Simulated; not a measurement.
This input was run:

```
crystal:
  lattice:
    - [0.0, 0.0, 5.124772]
    - [5.11628, 0.0, 0.0]
    - [2.55814, 4.804633, -2.562386]
  atoms:
    - { symbol: Cl, position: [0.11811, 0.1032, 0.23622] }
    - { symbol: Cl, position: [0.88189, 0.8968, 0.76378] }
    - { symbol: Cl, position: [0.38189, 0.33942, 0.76378] }
    - { symbol: Cl, position: [0.61811, 0.66058, 0.23622] }
    - { symbol: Be, position: [0.25, 0.0, 0.0] }
    - { symbol: Be, position: [0.75, 0.0, 0.0] }
  symmetry: { tolerance: 0.0003 }
kpoints:
  mp_grid: { grid: [6, 6, 6], shift: [0, 0, 0] }
  band_path:
    path:
      - [0.0, 0.0, 0.0]
      - [0.0, 0.0, 0.5]
      - [0.0, 0.35825812, 0.67912906]
      - [0.0, 0.64174188, 0.32087094]
      - [0.0, 0.0, 0.0]
      - [0.64221279, 0.0, -0.3211064]
      - [0.35778721, 0.0, 0.3211064]
      - [0.0, 0.0, 0.5]
      - [0.0, 0.0, 0.0]
      - [0.5, 0.5, 0.0]
      - [0.5, 0.5, 0.25]
    npoints: 6
magnetization:
  spin_polarized: false
scf:
  occupations: { method: fermi_dirac }
  lower_state_search: "off"
  max_iter: 200
hamiltonian:
  pseudopotentials: { kind: paw }
  xc: pbe
basis:
  ecutwfc: 420
  fft_grid_basis: typed
output:
  forces: true
  stress: true
  eigenvalues: true
  bader: true
  populations: true
  elf: true
  write_potential: true
  volumetric_format: npy
  dos:
    e_range: [-12, 8]
    de: 0.05
    projected: { site_lists: { Be: [Be], Cl: [Cl] } }
checkpoint:
  read: saved_state
```

What does the calculation give for the electronic structure? The path is Γ–X–F0–Σ0–Γ–Λ0–G0–X–Γ–R–W.

The bands leave a gap. The gap along this path is 6.29 eV and indirect, from the valence-band top between Σ0 and Γ to the conduction-band bottom at Γ; the smallest direct gap is 6.46 eV, at Γ. The direct gaps are 7.23 eV at Λ0, 6.46 eV at Γ and 6.73 eV at X.

The structure was built from a prototype or by substitution, so it need not be a known phase. The atoms aren't at rest in this cell (largest force 0.6 eV/Å), so the relaxed material can differ.

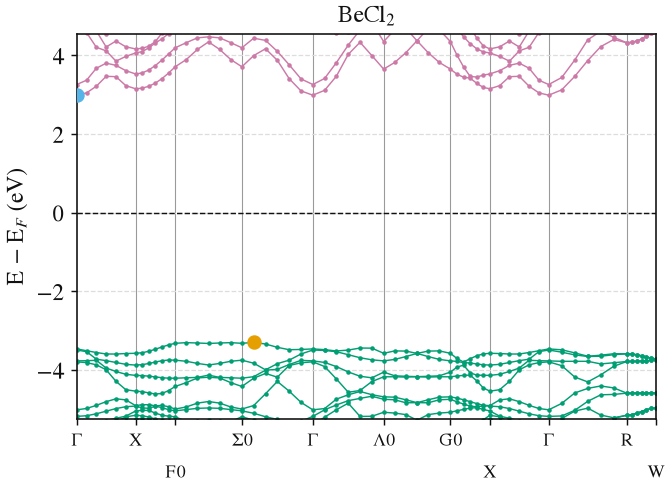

Band structure. Energies are counted from the Fermi level. The path runs straight from each named point to the next. The path has few k points, so lines between them are rough.

The run behind this (6 atoms in its input) took 59 s on one thread (processor not recorded). The program was a development build.
